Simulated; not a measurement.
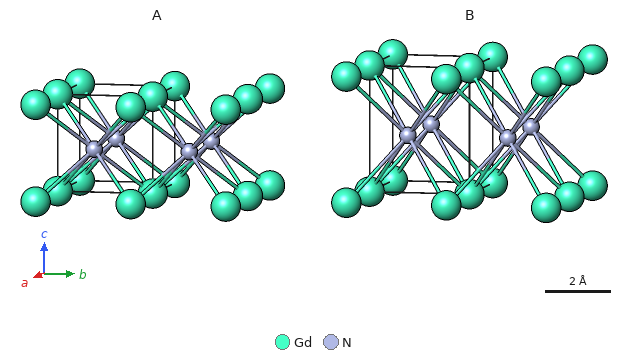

Two geometries of solid GdN (a generated structure, set up in P4/mmm) (coarse preliminary run), drawn at one scale. One is the start of a relaxation, the other its converged end. A ball-and-stick model of the cell of the calculation, repeated 2 × 2 × 1 with one cell outlined, seen slightly off an axis.

Computed with DFT PBE, scalar-relativistic, plane waves, PAW. Settings: plane-wave cutoff 420 eV; k-point mesh 6 × 6 × 4; occupations gaussian; smearing width 0.1 eV; collinear spin; cell and atoms relaxed; force threshold 0.04 eV/Å; at most 70 steps.

Which one is relaxed?

Structure A is the relaxed one. The energy falls by 2.024 eV per cell of the calculation in 9 accepted moves (11 points after the start). All forces vanish by symmetry, so only the cell relaxes. The pressure goes from −20.45 to 0.00 GPa. The SCF was repeated twice at an unchanged geometry on a basis and grid sized afresh for the cell, which shifted the energy by 5.8 meV per cell of the calculation at most. No atom moves by more than 0.005 Å relative to the cell. The drawn cell changes as follows: a = b 3.187 → 3.033 Å (−4.8 %), c 3.944 → 3.029 Å (−23.2 %); the volume changes by −30.4 %. Near-neighbour distances that change, for instance: Gd–Gd 3.944 → 3.029 Å, Gd–N 2.995 → 2.626 Å, Gd–Gd 3.187 → 3.033 Å. The space group (tolerance 0.01 Å) goes from P4/mmm (No. 123) to Pm-3m (No. 221).

Limits of the set-up: the k-point mesh may be coarse for a cell with partly filled bands.

Cost: the PBE cell relaxation behind this (2 atoms in its input) took 98 s of wall time on one thread of AMD EPYC (Zen 3), with a peak memory of 0.36 GiB. Launch command: `dft run input.yaml --threads 1 --pin off --max-ram 2560MiB --backend cpu --events-out ev --progress --plain --runs-dir out`. The host was shared, so the time is rough. The program was a development build.
